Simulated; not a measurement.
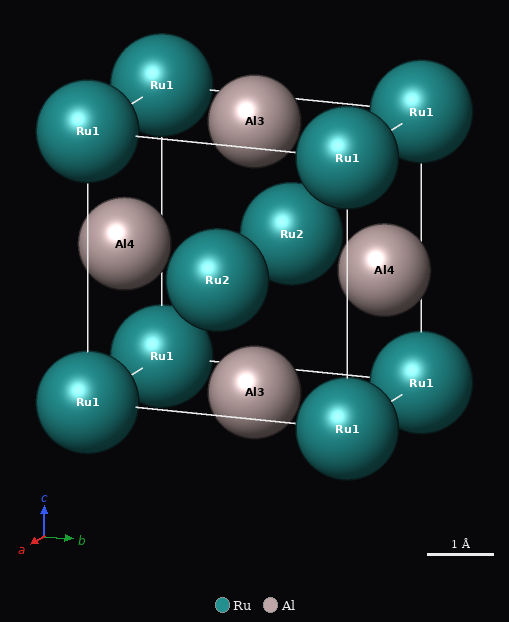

**Figure 1.** The input geometry of the first run (spheres-only view of the cell of the calculation, seen slightly off an axis; atoms are numbered from 1 in the order of the input).

# What a change does: single-point calculation on AlRu

System: AlRu (Pm-3m, 4 atoms in the cell).
Method of the first run: DFT, PBE, all-electron LAPW, scalar-relativistic, no spin polarisation.

Text and figures count atoms from 1; the logs count them from 0 in places.

The input, the first run:
```yaml
crystal:
  lattice:
    - [0.0, 0.0, 3.0043569641]
    - [3.0043569641, -3.0043569641, 0.0]
    - [3.0043569641, 3.0043569641, 0.0]
  atoms:
    - { symbol: Ru, position: [0.0, 0.0, 0.0] }
    - { symbol: Ru, position: [0.0, 0.5, 0.5] }
    - { symbol: Al, position: [0.5, 0.5, 0.0] }
    - { symbol: Al, position: [0.5, 0.0, 0.5] }
kpoints:
  mp_grid: { grid: [12, 9, 9] }
scf:
  occupations: { method: fermi_dirac, width: 0.1 }
hamiltonian:
  xc: pbe
  pseudopotentials: { kind: all_electron, lapw: { basis_error: 0.001 } }
output:
  forces: true
  stress: true
  eigenvalues: true
```

Command:
```bash
dft run input.yaml --threads 1 --pin off --max-ram 3584MiB --backend cpu --events-out ev --progress --plain --runs-dir out
```

Hardware: 1 thread of Intel Xeon (Granite Rapids), 64 GiB of memory available, shared host.

Output, shortened to warnings, some set-up lines, iterations and results (the first run):
```
Basis set: ecut = 238.3183191028819 eV, 479 PW (Γ), exchange–correlation at level 2
Symmetry: 32 space group operations
k-points: 105 of 972
Initial density: superposition of atomic densities (chi_scale 0.1, normalization cell, long waves kept (reshape's long-wave potential 0.00 eV rms))
[...]
SCF iter   1: F=—  HF=-259809.246608 eV  |F-HF|=—  |Δ(HF+E_count)|=         —  Δρ=3.42e-2  dr2=5.04e-1  ethr=6.78e-4  ⟨swp⟩=2.4  Hψ=30780  notcnv=0
SCF iter   2: F=—  HF=-259808.737284 eV  |F-HF|=—  |Δ(HF+E_count)|=   5.09e-1  Δρ=2.87e-2  dr2=7.24e-1  ethr=6.78e-4  ⟨swp⟩=3.0  Hψ=14810  notcnv=0
SCF iter   3: F=—  HF=-259808.059709 eV  |F-HF|=—  |Δ(HF+E_count)|=   6.78e-1  Δρ=1.13e-2  dr2=6.96e-2  ethr=6.78e-4  ⟨swp⟩=2.0  Hψ=13116  notcnv=0
SCF iter   4: F=—  HF=-259808.030766 eV  |F-HF|=—  |Δ(HF+E_count)|=         —  Δρ=4.08e-3  dr2=1.52e-2  ethr=9.41e-5  ⟨swp⟩=2.0  Hψ=13396  notcnv=0
SCF iter   5: F=—  HF=-259808.028325 eV  |F-HF|=—  |Δ(HF+E_count)|=   2.44e-3  Δρ=1.35e-3  dr2=7.07e-4  ethr=9.56e-7  ⟨swp⟩=2.0  Hψ=23028  notcnv=0
SCF iter   6: F=—  HF=-259808.026658 eV  |F-HF|=—  |Δ(HF+E_count)|=   1.67e-3  Δρ=4.76e-4  dr2=8.26e-5  ethr=9.55e-7  ⟨swp⟩=2.0  Hψ=13402  notcnv=0
SCF iter   7: F=—  HF=-259808.026326 eV  |F-HF|=—  |Δ(HF+E_count)|=   3.33e-4  Δρ=9.94e-5  dr2=8.22e-6  ethr=1.12e-7  ⟨swp⟩=2.1  Hψ=13411  notcnv=0
SCF iter   8: F=—  HF=-259808.026322 eV  |F-HF|=—  |Δ(HF+E_count)|=   3.28e-6  Δρ=5.01e-5  dr2=2.37e-6  ethr=1.11e-8  ⟨swp⟩=2.0  Hψ=13402  notcnv=0
SCF iter   9: F=—  HF=-259808.026322 eV  |F-HF|=—  |Δ(HF+E_count)|=   4.73e-7  Δρ=1.39e-5  dr2=1.25e-7  ethr=3.20e-9  ⟨swp⟩=2.0  Hψ=13402  notcnv=0
SCF iter  10: F=-259808.026322 eV  HF=-259808.026322 eV  |F-HF|=2.30e-9  |Δ(HF+E_count)|=   1.75e-8  Δρ=3.06e-6  dr2=6.05e-9  ethr=1.68e-10  ⟨swp⟩=2.0  Hψ=13402  notcnv=0
SCF 1 converged in 10 iterations: F = -259808.026322 eV  dr2 = 6.05e-9
SCF converged after 10 iterations
Free energy (F): -259808.026322 eV
Harris-Foulkes:  -259808.026322 eV  (|F-HF|=2.30e-9)
Internal energy: -259807.925667 eV  (E = F + TS)
E sigma→0 (E₀):  -259807.975994 eV
Entropy (-TS):   -0.100655 eV (-25.164 meV/atom)
Fermi energy:    18.131619 eV
--- Per-component energies (eV) ---
  E_band       = -6052.237592
  E_kinetic    = 269666.901206
  E_xc         = -8302.253307
  E_electrostatic = -521172.573566  (all electrons and nuclei)
  E_smearing   = -0.100655  (= −TS)
  E_closure    = 0.000000  (closes the sum)
  E_atoms      = -259779.453627  (free atoms, spherical and without spin; not in F)
  Σ components = -259808.026322   (vs F -259808.026322, Δ=0.00e0)
  Basis errors (estimates in eV, not in F): energy 2.8e-4 per atom: plane waves 2.4e-4 (1.2e-4 summed), levels above the bands 1.3e-38, relativity 3.3e-8, radial functions 4.5e-5, core shells 1.4e-7; eigenvalues (radial functions only) 2.3e-6; not estimated: angular momenta, meshes, grids; target …
--- Forces (eV/Å), atoms counted from 1 ---
  atom   1  Ru     0.00000000     0.00000000    -0.00000000
  atom   2  Ru     0.00000000    -0.00000000     0.00000000
  atom   3  Al     0.00000000     0.00000000    -0.00000000
  atom   4  Al     0.00000000    -0.00000000     0.00000000
  max |Σ_I F_I| component: 6.31e-30 eV/Å
--- Stress (GPa, compression-positive) ---
       -0.027617      -0.000000       0.000000
       -0.000000      -0.027617       0.000000
        0.000000       0.000000       0.008022
  P = ⅓ Tr σ = -0.0157 GPa (-0.157 kbar)
```

For the second run the input was changed thus:
```diff
-  occupations: { method: fermi_dirac, width: 0.1 }
+  occupations: { method: tetrahedron }
+  mixing: { algorithm: broyden, beta: 0.2, ndim: 4 }
```

How does the second run compare with the first run?

The energy of the second run (smearing taken to zero) is 0.7 meV per atom higher, which comes mainly from the change of smearing; a solver setting shouldn't move a converged energy. The pressure goes from −0.02 to −0.23 GPa. The SCF takes 13 iterations against 10.

Output, shortened to warnings, some set-up lines, iterations and results (the second run):
```
Warning: output.forces, output.stress, relax.cell or npt_langevin: where a Kohn–Sham band that disperses or a degenerate level is filled in part under the method tetrahedron, the forces or the stress that this run publishes need not agree with its energy (scf.occupations.method in the input reference, under Limitations); prefer a smearing scheme for the forces or the stress
Basis set: ecut = 238.3183191028819 eV, 479 PW (Γ), exchange–correlation at level 2
Symmetry: 32 space group operations
k-points: 105 of 972
Initial density: superposition of atomic densities (chi_scale 0.1, normalization cell, long waves kept (reshape's long-wave potential 0.00 eV rms))
[...]
SCF iter   1: F=—  HF=-259809.198141 eV  |F-HF|=—  |Δ(HF+E_count)|=         —  Δρ=3.42e-2  dr2=5.05e-1  ethr=6.79e-4  ⟨swp⟩=2.4  Hψ=30780  notcnv=0
SCF iter   2: F=—  HF=-259808.159059 eV  |F-HF|=—  |Δ(HF+E_count)|=    1.04e0  Δρ=1.78e-2  dr2=9.44e-2  ethr=6.79e-4  ⟨swp⟩=2.0  Hψ=14180  notcnv=0  κ⁻¹=1.0e0(r=1)
SCF iter   3: F=—  HF=-259808.025255 eV  |F-HF|=—  |Δ(HF+E_count)|=   1.34e-1  Δρ=1.34e-2  dr2=9.51e-2  ethr=1.28e-4  ⟨swp⟩=2.0  Hψ=14162  notcnv=0  defer=1  κ⁻¹=2.9e-3(r=2)
SCF iter   4: F=—  HF=-259807.978497 eV  |F-HF|=—  |Δ(HF+E_count)|=         —  Δρ=5.07e-3  dr2=1.73e-2  ethr=1.28e-4  ⟨swp⟩=2.0  Hψ=13137  notcnv=0  defer=1  κ⁻¹=2.9e-3(r=2)
SCF iter   5: F=—  HF=-259807.976458 eV  |F-HF|=—  |Δ(HF+E_count)|=   2.04e-3  Δρ=4.52e-3  dr2=1.59e-2  ethr=2.34e-5  ⟨swp⟩=2.0  Hψ=14174  notcnv=0  κ⁻¹=1.6e-4(r=3)
SCF iter   6: F=—  HF=-259807.973723 eV  |F-HF|=—  |Δ(HF+E_count)|=   2.74e-3  Δρ=1.25e-3  dr2=1.10e-3  ethr=1.49e-6  ⟨swp⟩=2.0  Hψ=23698  notcnv=0  κ⁻¹=1.9e-6(r=4)
SCF iter   7: F=—  HF=-259807.973340 eV  |F-HF|=—  |Δ(HF+E_count)|=   3.83e-4  Δρ=6.68e-4  dr2=1.81e-4  ethr=1.48e-6  ⟨swp⟩=2.0  Hψ=14175  notcnv=0  κ⁻¹=4.0e-5(r=4)
SCF iter   8: F=—  HF=-259807.973242 eV  |F-HF|=—  |Δ(HF+E_count)|=   9.79e-5  Δρ=3.32e-4  dr2=2.87e-5  ethr=2.44e-7  ⟨swp⟩=2.0  Hψ=14175  notcnv=0  κ⁻¹=1.3e-4(r=4)
SCF iter   9: F=—  HF=-259807.973247 eV  |F-HF|=—  |Δ(HF+E_count)|=   5.29e-6  Δρ=1.76e-4  dr2=1.00e-5  ethr=3.88e-8  ⟨swp⟩=2.0  Hψ=14175  notcnv=0  κ⁻¹=1.1e-3(r=4)
SCF iter  10: F=—  HF=-259807.973250 eV  |F-HF|=—  |Δ(HF+E_count)|=   2.43e-6  Δρ=1.23e-4  dr2=5.52e-6  ethr=1.35e-8  ⟨swp⟩=2.0  Hψ=14175  notcnv=0  κ⁻¹=7.2e-5(r=4)
SCF iter  11: F=—  HF=-259807.973252 eV  |F-HF|=—  |Δ(HF+E_count)|=   2.04e-6  Δρ=4.33e-5  dr2=1.02e-6  ethr=7.46e-9  ⟨swp⟩=2.0  Hψ=14175  notcnv=0  κ⁻¹=3.2e-6(r=4)
SCF iter  12: F=—  HF=-259807.973251 eV  |F-HF|=—  |Δ(HF+E_count)|=   6.28e-7  Δρ=1.70e-5  dr2=1.06e-7  ethr=1.37e-9  ⟨swp⟩=2.0  Hψ=14175  notcnv=0  κ⁻¹=5.8e-3(r=4)
SCF iter  13: F=-259807.973251 eV  HF=-259807.973251 eV  |F-HF|=1.09e-8  |Δ(HF+E_count)|=   4.46e-8  Δρ=1.45e-5  dr2=7.59e-8  ethr=1.43e-10  ⟨swp⟩=2.0  Hψ=14175  notcnv=0
SCF 1 converged in 13 iterations: F = -259807.973251 eV  dr2 = 7.59e-8
SCF converged after 13 iterations
Stability not checked: this state was not tested for a lower state beside it, because cold or Methfessel-Paxton smearing, or corrected tetrahedra, fill the levels in a way that the test cannot read (fill_not_monotonic; see scf.lower_state_search)
Free energy (F): -259807.973251 eV
Harris-Foulkes:  -259807.973251 eV  (|F-HF|=1.09e-8)
Internal energy: -259807.973074 eV  (E = F + TS)
E sigma→0 (E₀):  -259807.973251 eV
Entropy (-TS):   -0.000177 eV (-0.044 meV/atom)
Fermi energy:    18.117611 eV
--- Per-component energies (eV) ---
  E_band       = -6052.139539
  E_kinetic    = 269666.723992
  E_xc         = -8302.262496
  E_electrostatic = -521172.434571  (all electrons and nuclei)
  E_smearing   = -0.000177  (= −TS)
  E_closure    = 0.000000  (closes the sum)
  E_atoms      = -259779.453627  (free atoms, spherical and without spin; not in F)
  Σ components = -259807.973251   (vs F -259807.973251, Δ=0.00e0)
  Basis errors (estimates in eV, not in F): energy 2.8e-4 per atom: plane waves 2.4e-4 (1.2e-4 summed), levels above the bands 0.0e0, relativity 3.3e-8, radial functions 4.5e-5, core shells 1.4e-7; eigenvalues (radial functions only) 2.3e-6; not estimated: angular momenta, meshes, grids; target …
--- Forces (eV/Å), atoms counted from 1 ---
  atom   1  Ru     0.00000000    -0.00000000    -0.00000000
  atom   2  Ru     0.00000000     0.00000000     0.00000000
  atom   3  Al    -0.00000000     0.00000000     0.00000000
  atom   4  Al    -0.00000000     0.00000000    -0.00000000
  max |Σ_I F_I| component: 3.75e-30 eV/Å
--- Stress (GPa, compression-positive) ---
       -0.296778       0.000000       0.000000
        0.000000      -0.296778       0.000000
        0.000000       0.000000      -0.089416
  P = ⅓ Tr σ = -0.2277 GPa (-2.277 kbar)
```

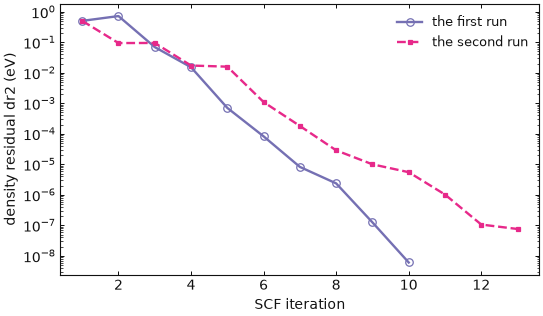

**Figure 2.** Convergence of the two runs: density residual dr2 against the SCF iteration. The first run takes 10 iterations in all, and the second run takes 13.

The two runs side by side:

| quantity | the first run | the second run |
| --- | --- | --- |
| outcome | converged | converged |
| free energy per atom (eV) | −64952.0066 | −64951.9933 |
| energy per atom, smearing taken to zero (eV) | −64951.9940 | −64951.9933 |
| pressure (GPa) | −0.02 | −0.23 |
| largest force (eV/Å) | 0.000 | 0.000 |
| SCF iterations | 10 | 13 |
| irreducible k-points | 105 | 105 |
| plane waves at Γ | 479 | 479 |
| wall time (shared host) | 33 s | 37 s |

For the second run: Warnings: forces and stress from tetrahedron occupations may miss the slope of the energy.
